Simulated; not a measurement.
System NaLuSe2 (space group R-3m, No. 166); source of the atomic positions: the input geometry of an electronic-structure calculation (not necessarily at equilibrium); the starting structure was generated, so it need not be a known form of this composition.

```cif
data_structure
_symmetry_space_group_name_H-M 'P 1'
_symmetry_Int_Tables_number 1
_cell_length_a 4.0689
_cell_length_b 4.0689
_cell_length_c 21.0068
_cell_angle_alpha 90.000
_cell_angle_beta 90.000
_cell_angle_gamma 120.000
_cell_volume 301.20
loop_
_atom_site_label
_atom_site_type_symbol
_atom_site_fract_x
_atom_site_fract_y
_atom_site_fract_z
_atom_site_occupancy
Na1 Na 0.66667 0.33333 0.83333 1
Lu1 Lu 0.00000 0.00000 0.00000 1
Se1 Se 0.33333 0.66667 0.92481 1
Se2 Se 0.00000 0.00000 0.74186 1
Na2 Na 0.33333 0.66667 0.16667 1
Lu2 Lu 0.66667 0.33333 0.33333 1
Se3 Se 0.00000 0.00000 0.25814 1
Se4 Se 0.66667 0.33333 0.07519 1
Na3 Na 0.00000 0.00000 0.50000 1
Lu3 Lu 0.33333 0.66667 0.66667 1
Se5 Se 0.66667 0.33333 0.59147 1
Se6 Se 0.33333 0.66667 0.40853 1
```

Describe the stacking along c, with columns A (0, 0), B (1/3, 2/3), C (2/3, 1/3) of the hexagonal mesh.

Lu(A) – Se(C) – Na(B) – Se(A) – Lu(C) – Se(B) – Na(A) – Se(C) – Lu(B) – Se(A) – Na(C) – Se(B) (twelve layers in 21.01 Å).

Se layers alone: CABCAB, the cubic close-packed type.

Na: three octahedral sites; Lu: three octahedral sites (per hexagonal cell).

Polytype symbol O3, Delmas's symbol (site of Na and number of slabs in the repeat).

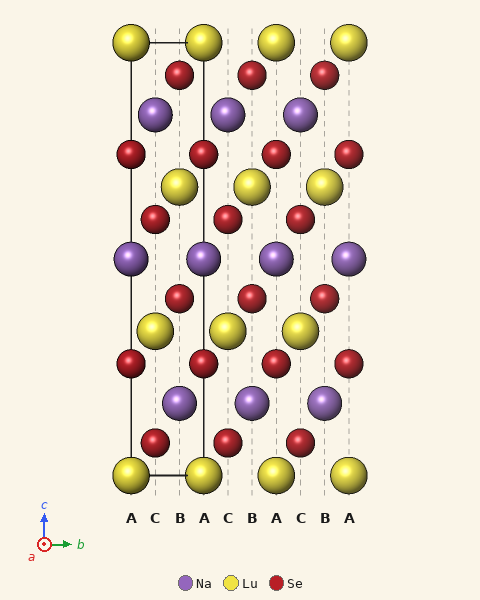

Projection along an edge of the hexagonal mesh, stacking direction c upwards. The dashed lines mark the three columns A (0, 0), B (1/3, 2/3) and C (2/3, 1/3). The sequence starts with the first layer at or above the cell's origin.
